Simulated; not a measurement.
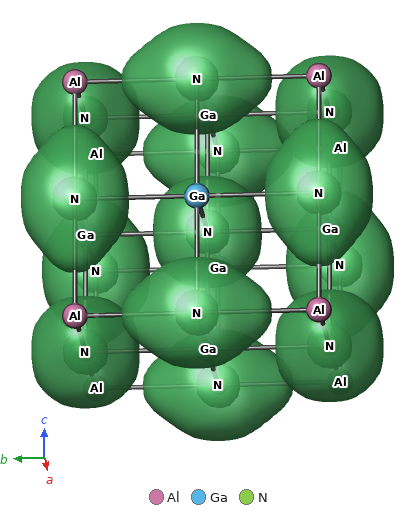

Figure. AlGa₃N₄. Isosurface of the electron localisation function at 0.6 (green), seen at an oblique angle. Core shells and regions of very low density are left out. Sticks mark near contacts.

Space group Pm-3m; a cell that goes back to a database of computed crystals (as listed there, or changed since), not necessarily the ambient phase; started from the SrCa3O4-221 prototype, which need not be the ambient phase.

Level of theory: DFT, r2SCAN+rVV10, plane waves, PAW.

Core electrons are frozen (PAW), and the valence fields are smoothed inside the atomic spheres.

```
Al Ga N
1.0
     4.16957    0.00000    0.00000
     0.00000    4.16957    0.00000
     0.00000    0.00000    4.16957
Al Ga N
1 3 4
Direct
  0.00000 0.00000 0.00000
  0.00000 0.50000 0.50000
  0.50000 0.00000 0.50000
  0.50000 0.50000 0.00000
  0.50000 0.00000 0.00000
  0.00000 0.50000 0.00000
  0.00000 0.00000 0.50000
  0.50000 0.50000 0.50000
```

**What do the ELF domains correspond to?**

The surface consists of three regions on N in which the atom's valence shell and bonds are merged and one region wrapped around N (its valence shell), counted in one cell of 8 atoms. Any copies at cell faces, edges or corners count once. Along the contacts the grid gives the following. Al–N (2.08 Å): the ELF peaks at about 0.85 between the atoms. Ga–N (2.08 Å): the ELF peaks at about 0.80 in the valence shell of N, 0.7 Å from its nucleus, and is about 0.35 at the midpoint.

Cost: the r2SCAN+rVV10 single point behind this (8 atoms in its input) took 5.6 s on 4 threads of Arm Neoverse V2, with a peak memory of 0.59 GiB. The command was `dft run input.yaml --threads 4 --pin off --max-ram 4608MiB --backend cpu --events-out ev --progress --plain --runs-dir out`. The host was shared, and the program was a development build.
